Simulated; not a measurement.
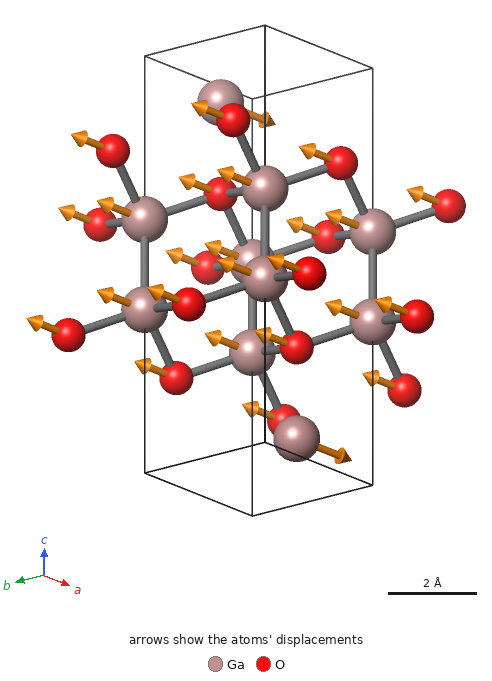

The lowest optical mode of solid Ga2O (a generated structure), space group P-3m1 (No. 164), at the zone centre. The orange arrows are the displacements of the atoms (eigenvector over the root of the mass), of arbitrary overall length and sign. The picture is a ball-and-stick view of the cell of the calculation, seen from a free direction.

Level of theory: DFT PBEsol, scalar-relativistic, plane waves, PAW. Settings: plane-wave cutoff 420 eV; k-point mesh 12 × 12 × 4; occupations fermi dirac; smearing width 0.15 eV; no spin polarisation.

The frequencies depend somewhat on the k-mesh and the smearing.

### Is the structure stable against all modes at this point?

Yes: this softest mode has a real frequency, and so have all others here. That speaks for this wave vector alone: the rest of the zone isn't judged here. This is the E_u mode (doubly degenerate; one member of the set is drawn) at 40 cm⁻¹, the lowest optical level, infrared-active by symmetry. The Ga (2d) sublattice moves against the Ga (2c) and O sublattices, along a; the kinetic energy is shared as Ga 92 %, O 8 %. In this calculation the crystal has no gap, so free carriers would screen its infrared response.

Run time: a run of the PBEsol phonon calculation behind this took 1.9 min (wall time) on 2 threads of Intel Xeon 6975P-C (Granite Rapids), with a peak memory of 2.2 GiB. Command: `dft run input.yaml --threads 2 --pin off --max-ram 7168MiB --backend cpu --events-out ev --progress --plain --runs-dir out`. The host was shared, so the time is rough. The program was a development build.
